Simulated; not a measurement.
HfZr3Te8

Input

```
crystal:
  lattice:
    - [6.8890257, 0.0, 0.0]
    - [0.0, 7.9434951, 0.0]
    - [-0.0018447, 0.0, 7.077761]
  atoms:
    - { symbol: Zr, position: [0.0, 0.250415, 0.0] }
    - { symbol: Zr, position: [0.0, 0.749585, 0.0] }
    - { symbol: Zr, position: [0.5, 0.5, 0.0] }
    - { symbol: Hf, position: [0.5, 0.0, 0.0] }
    - { symbol: Te, position: [0.166813, 0.5, 0.254328] }
    - { symbol: Te, position: [0.665969, 0.248489, 0.252974] }
    - { symbol: Te, position: [0.169219, 0.0, 0.252756] }
    - { symbol: Te, position: [0.665969, 0.751511, 0.252974] }
    - { symbol: Te, position: [0.334031, 0.248489, 0.747026] }
    - { symbol: Te, position: [0.830781, 0.0, 0.747244] }
    - { symbol: Te, position: [0.334031, 0.751511, 0.747026] }
    - { symbol: Te, position: [0.833187, 0.5, 0.745672] }
basis:
  ecutwfc: 420
kpoints:
  mp_grid: { grid: [6, 6, 6] }
hamiltonian:
  xc: pbe
scf:
  occupations: { method: fermi_dirac, width: 0.15 }
output:
  forces: true
  stress: true
  eigenvalues: true
  write_density: true
  write_potential: true
  elf: true
  volumetric_format: npy
relax:
  adjacent_minimum: "off"
  f_tol: 0.001
  max_steps: 60
  cell: { stress_tol: 0.01 }
```

Run with:

```sh
dft run input.yaml --threads 4 --pin off --max-ram 8192MiB --backend cpu --events-out ev --progress --plain --runs-dir out
```

Below, planes, directions and counts refer to the conventional cell (a = 6.87 Å, b = 7.93 Å, c = 7.07 Å, α = 90.00°, β = 90.02°, γ = 90.00°).

The fields are those of the run's last geometry, not of the input's.

Space group P2/m; a structure generated by program, which may or may not match a known phase.

Method: DFT PBE, scalar-relativistic, plane waves, PAW.

In a PAW calculation such maps are meaningful between the atoms, not at the nuclei.

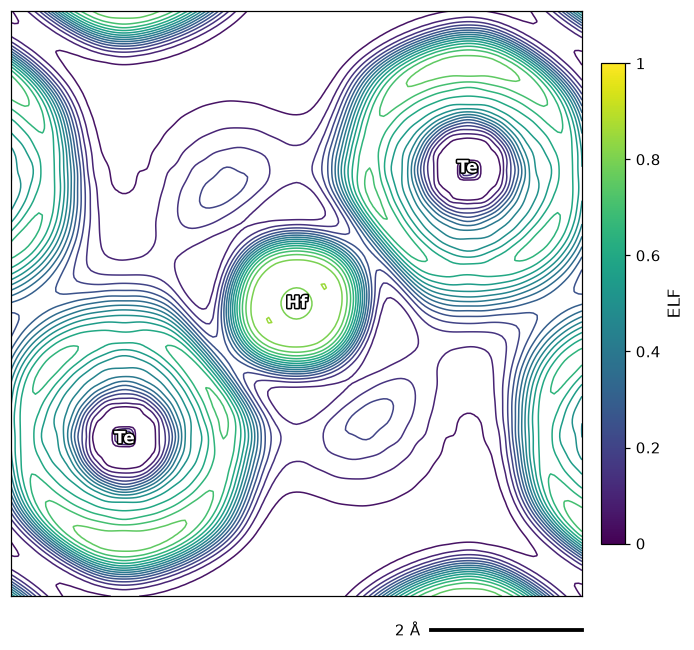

Figure 1. Electron localisation function on the (010) plane of the conventional cell.

Question: Interpret the plot.

Answer: The plane passes through Hf and Te nuclei.
Hf–Te (2.90 Å): the ELF peaks at about 0.70 in the valence shell of Te, 1.3 Å from its nucleus, and is about 0.55 at the midpoint.
The features right at Hf lie inside the PAW spheres, where the map follows smoothed inner orbitals and isn't to be read closely.

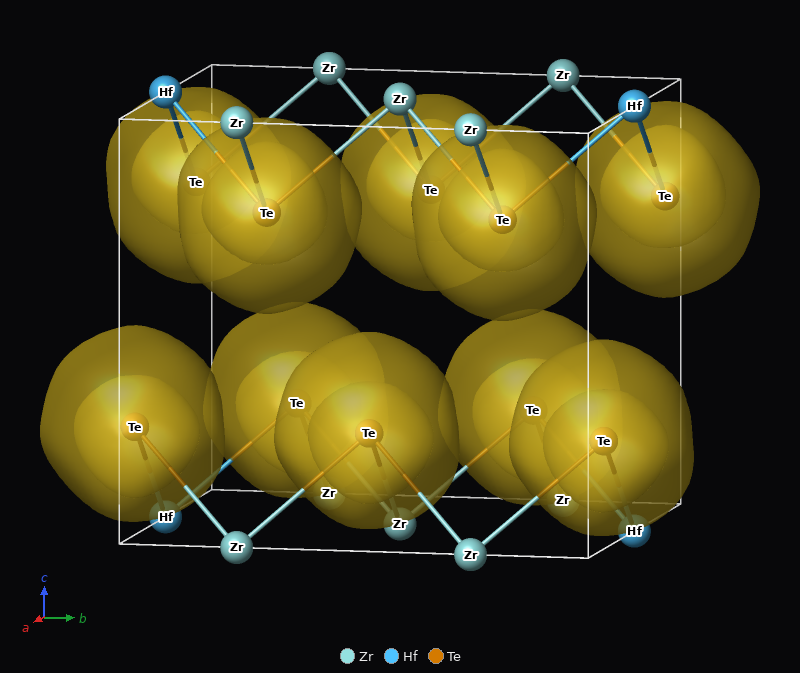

Figure 2. Isosurface of the ELF at 0.55 (yellow), seen slightly off an axis. Only the valence region is drawn (cores and ρ < 0.01 e/Å³ removed). Sticks mark near contacts.

Question: What do the ELF domains correspond to?

Answer: At this value the surface marks out eight regions wrapped around Te (the valence shell of each), counted in one cell of 12 atoms. Any copies at cell faces, edges or corners count once. Profiles from the grid: Zr–Te (2.91 Å): the ELF peaks at about 0.70 in the valence shell of Te, 1.3 Å from its nucleus, and is about 0.55 at the midpoint.

Question: Does the calculation make it a metal, or give it a gap?

Answer: It has no gap at the Fermi level in this calculation.

The PBE cell relaxation behind this (12 atoms in its input) needed 5.1 min (wall time) on 4 threads of Intel Xeon Platinum 8375C (Ice Lake), with a peak memory of 2.9 GiB. The host was shared with other jobs. The program was a development build.
